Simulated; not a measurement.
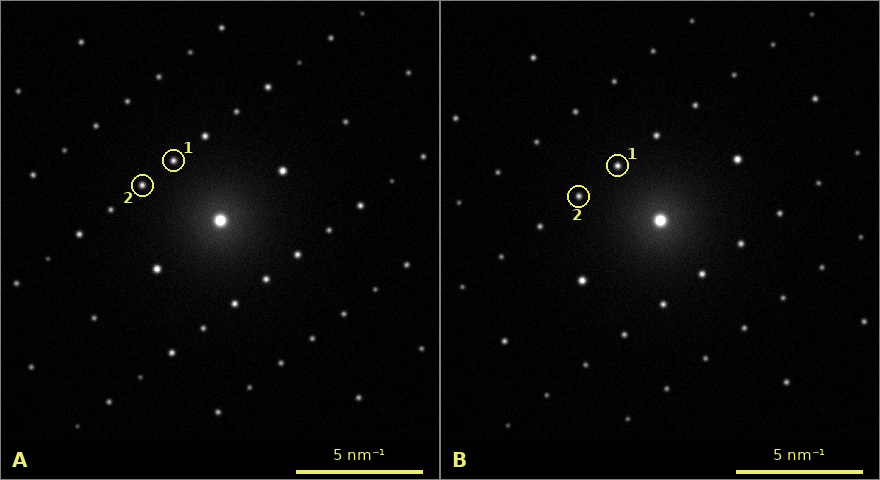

Kinematic electron diffraction patterns (120 kV, B = 0.5 Å², same scale) along [100] of the run's own cell, for the start and the end of one relaxation of SrO with DFT PBEsol, scalar-relativistic, plane waves, PAW. k mesh 9×9×4. The start is a generated model structure, and the relaxation ends in the nearest stationary point of its symmetry, not necessarily the ground state. Spot 1 is 0 -1 0 and spot 2 is 0 -1 -1 in both.

Start structure:

```
Sr O
1.0
     3.86444    0.00000    0.00000
    -1.93222    3.34671    0.00000
     0.00000    0.00000    6.31061
Sr O
2 2
Cartesian
  0.0000 0.0000 0.0000
  0.0000 2.2311 3.1553
  0.0000 0.0000 2.3665
  0.0000 2.2311 5.5218
```

> Which pattern belongs to the start structure, and which to the relaxed one?

A is the start: its cell gives d(1) = 3.347 Å, d(2) = 2.957 Å and an angle of 27.9°. B is the relaxed structure, with d(1) = 3.668 Å (+9.6 %), d(2) = 2.980 Å (+0.8 %) and 35.7°.

> Name reflections whose intensity changes strongly on relaxation.

0 1 3 goes from 35 to 7.1 % of the strongest spot.

> What did the relaxation do to the structure and the energy?

The volume changed by -2.7 % to 19.84 Å³ an atom; with the mean shift removed, the atoms moved by up to 0.32 Å relative to the cell; the space group went from P6_3mc (No. 186) to P6_3/mmc (No. 194); the free energy fell by 85 meV an atom. Relaxed cell: a = 4.235 Å, b = 4.235 Å, c = 5.110 Å, α = 90.00°, β = 90.00°, γ = 120.00°.

The PBEsol cell relaxation behind this (4 atoms in its input) took 32 s of wall time on one thread of AMD EPYC 9R45 (Zen 5), with a peak memory of 0.42 GiB. Launch command: `dft run input.yaml --threads 1 --pin off --max-ram 2560MiB --backend cpu --events-out ev --progress --plain --runs-dir out`. The host was shared with other jobs. The program was a development build.
